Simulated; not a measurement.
# Ni: what the fields show

The calculation's input:

```
crystal:
  lattice:
    - [-1.7076709194, 1.4064061567, 1.2530944515]
    - [1.4064061567, -1.7076709194, 1.2530944515]
    - [3.214033372, 3.214033372, -1.8048614162]
  atoms:
    - { symbol: Ni, position: [0.9584903673, 0.0415096327, 0.0], spin: 0.698 }
    - { symbol: Ni, position: [0.7915096327, 0.2084903673, 0.5], spin: 0.698 }
hamiltonian:
  xc: rpbe
  pseudopotentials:
    kind: paw
    paw:
      Ni: "pseudopotentials/Ni.paw"
basis:
  ecutwfc: 420
  fft_grid_basis: typed
kpoints:
  mp_grid: { grid: [18, 18, 9], shift: [0, 0, 0] }
magnetization:
  spin_polarized: true
scf:
  occupations: { method: fermi_dirac, width: 0.05 }
  lower_state_search: "off"
output:
  stress: true
  write_density: true
  write_potential: true
  elf: true
  volumetric_format: npy
```

Below, planes, directions and counts refer to the conventional cell (a = 2.54 Å, b = 2.54 Å, c = 4.18 Å, α = 89.99°, β = 90.01°, γ = 120.00°).

Space group P6₃/mmc (the run itself found C2/c); set up as Ni, beta-Sn type; a generated structure, not necessarily the stable one; changed on purpose from its base cell (volume × 1.04); computed pressure about −6 GPa in this cell; spin-polarised.

Method: DFT, RPBE, plane waves (420 eV) with PAW, scalar-relativistic.

Core electrons are frozen (PAW), and the valence fields are smoothed inside the atomic spheres.

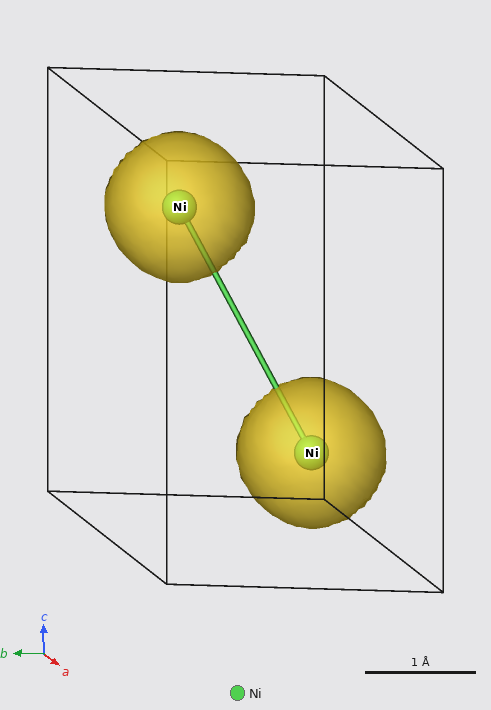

Figure 1. Isosurfaces of the magnetisation density (up minus down) at +0.1 (yellow) and −0.1 e/Å³ (cyan), seen at an oblique angle. Sticks mark near contacts.

> Where is the spin, and how is it ordered?

The largest spin moments sit on Ni: +0.7 μB (×2) in one cell of 2 atoms: parallel moments (a ferromagnetic arrangement) in this solution. The cell of the calculation (2 atoms) carries 1.3 μB of net spin moment. Only one sign reaches the isovalue.

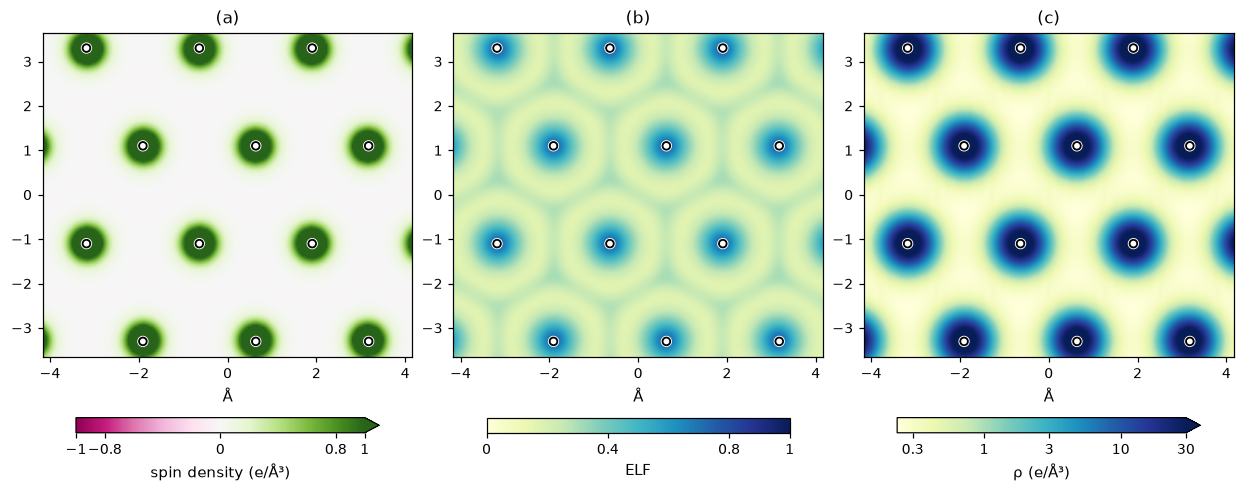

Figure 2. (a) magnetisation density (up minus down); (b) electron localisation function; (c) valence pseudo-density on the (001) plane of the conventional cell. Circles mark the nuclei in the plane (Ni).

> Interpret the plot.

- The plane passes through Ni nuclei.
- Ni–Ni (2.54 Å): the density is about 0.31 e/Å³ at the midpoint; the ELF is about 0.25 at the midpoint; no localised pair shows between them.
- Between the atoms the lowest density in this plane is 0.23 e/Å³.
- The features right at Ni lie inside the PAW spheres, where the map follows smoothed inner orbitals and isn't to be read closely.

> Does the calculation give a band gap?

It is gapless in this calculation (a metal or semimetal).

Time and hardware: the RPBE equation of state behind this (2 atoms in its input) took 30 s of wall time on 2 threads (processor not recorded). The program was a development build.
